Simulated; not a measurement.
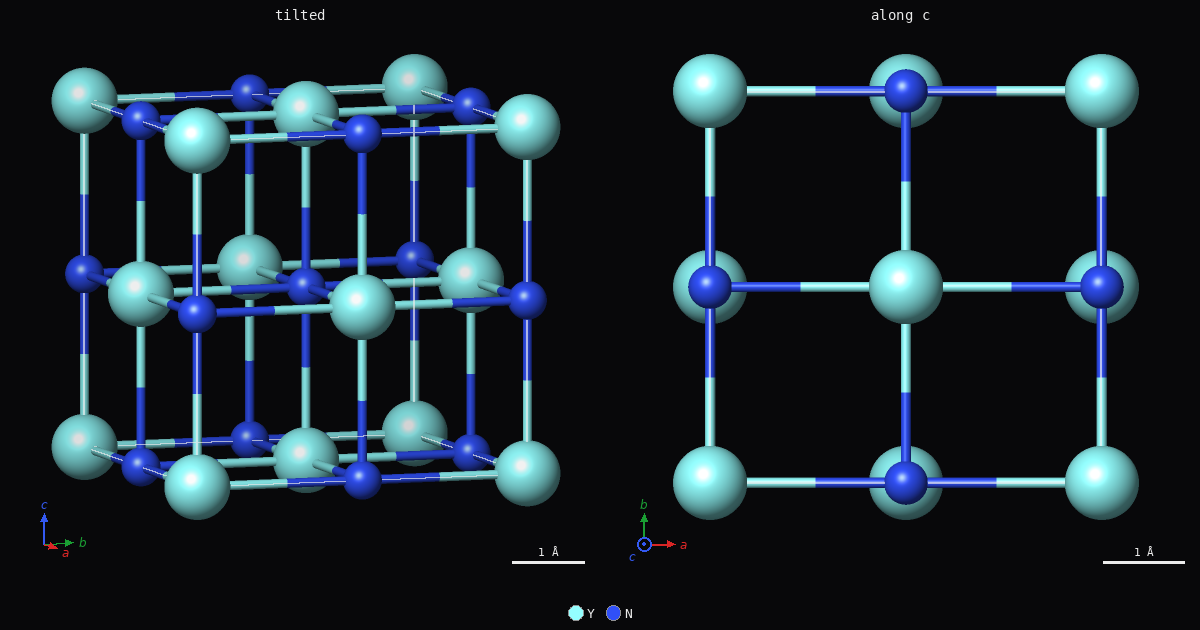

The crystal in a ball-and-stick representation, seen slightly off an axis and along the c axis. Atoms at the boundary of the conventional unit cell (the box) are drawn once for each face, edge or corner they touch.

YN, rock salt (NaCl type), space group Fm-3m (No. 225), a = 4.896 Å, b = 4.896 Å, c = 4.896 Å, α = 90.00°, β = 90.00°, γ = 90.00°. The initial geometry was a structure type filled with these elements by a generator (whether the compound takes this form wasn't checked). Earlier steps of the study may have refined or changed the cell and positions. It was run through an electronic-structure code as a DFT input.

This one geometry was computed with an electronic-structure code (DFT, plane waves, PAW) at four levels of theory: r2SCAN with spin-orbit coupling, HSE06, r2SCAN and PBE. It was relaxed beforehand with r2SCAN.

Question: Which level gives the highest pressure at this volume, and what does that say about its equilibrium volume?

Answer: Highest: PBE (1.0 GPa), which points to the largest equilibrium volume. Lowest, with the smallest volume: HSE06 (-1.4 GPa). Levels within 0.5 GPa of each other can't be told apart.

Question: How does the band gap change with the level of theory?

Answer: PBE: a gap of 0.20 eV, indirect; r2SCAN with spin-orbit coupling: a gap of 0.56 eV, indirect; r2SCAN: a gap of 0.58 eV, indirect; HSE06: a gap of 1.09 eV, indirect.

Question: Collect the results in a table.

Answer:
| level | cutoff (eV) | k-mesh of the run's cell | gap (eV) | pressure (GPa) |
| --- | --- | --- | --- | --- |
| r2SCAN with spin-orbit coupling | 500 | 10×10×10 | 0.56 | 0.0 |
| HSE06 | 420 | 6×6×6 | 1.09 | -1.4 |
| r2SCAN | 500 | 10×10×10 | 0.58 | 0.0 |
| PBE | 420 | 10×10×10 | 0.20 | 1.0 |

Gaps are taken on the k-mesh or band path of each run.

Cost: 4 timed runs behind this (inputs of 2 atoms) took 0.71 to 21 s of wall time each, on 2 threads of AMD EPYC 7R13 (Zen 3), plus one NVIDIA H100 GPU for 2 of the runs. Of these: PBE single point, 0.71 s on 2 threads; r2SCAN single point, 1.6 s on 2 threads; HSE06 single point, 21 s on one NVIDIA H100 GPU, with 2 threads. Each time covers all that its run computed. The hosts were shared, and the program was a development build.
